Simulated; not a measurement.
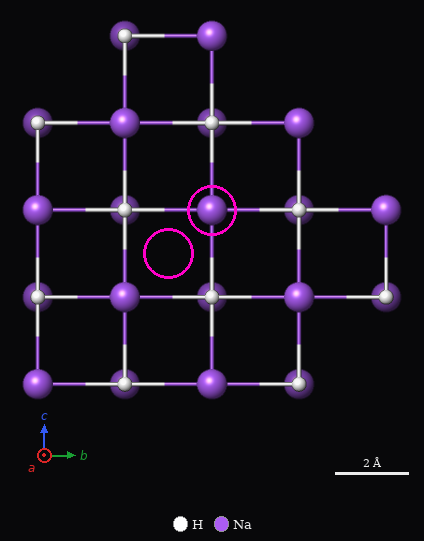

Perfect NaH. Style: ball-and-stick. Shown: the atoms within 6.0 Å of one point, in a slice 4.2 Å thick across the line of sight, along the a axis.

Method: DFT, PBEsol, PAW, plane waves. Settings: plane-wave cutoff 420 eV; k-point mesh 1 × 1 × 1; mesh shifted by (0.25, 0.25, 0.25); no spin polarisation. Fermi-Dirac smearing of 0.01 eV. A uniform background neutralises the charged cell. The axes drawn are those of the host's conventional cell.

A sodium atom is replaced by hydrogen and an extra sodium atom is put between the host's atoms (an interstitial), the two sites 2.1 Å apart at the ringed places, in charge state +1. The supercell has 64 sites, and the atoms are relaxed at the host's cell.

Q: How do the neighbours respond?

A: In the host the Na atom has 6 H at 2.40 Å; the H atom ends with 1 H at 0.77 Å. The Na atom starts at a place that has, in the undisturbed host, about 4 H at 2.07 to 2.08 Å, 4 Na at 2.07 to 2.08 Å around it and ends with 6 H at 2.17 to 2.40 Å. Of the host's atoms, a hydrogen atom moves furthest from its site, by 0.30 Å. The H atom itself moves about 2.17 Å from where it was put, the exact value depending on how a shift of the host is counted. The Na atom itself moves about 1.93 Å from where it was put, the exact value depending on how a shift of the host is counted.

The relaxed defect, seen from the same direction:

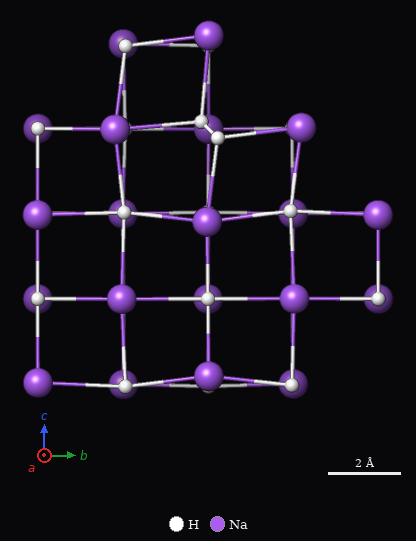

Limits of the set-up: the cell is charged, on a uniform background, and energies carry no finite-size correction.

Cost: the run behind this (65 atoms in its input, 3 SCF iterations) took 81 s of wall time on 7 threads of Arm Neoverse V2. The command was `dft run in.yaml --threads 7 --pin off --max-ram 13300MiB --runs-dir r --events-out ev --progress --plain`. The machine was shared with other jobs. The program was a development build.
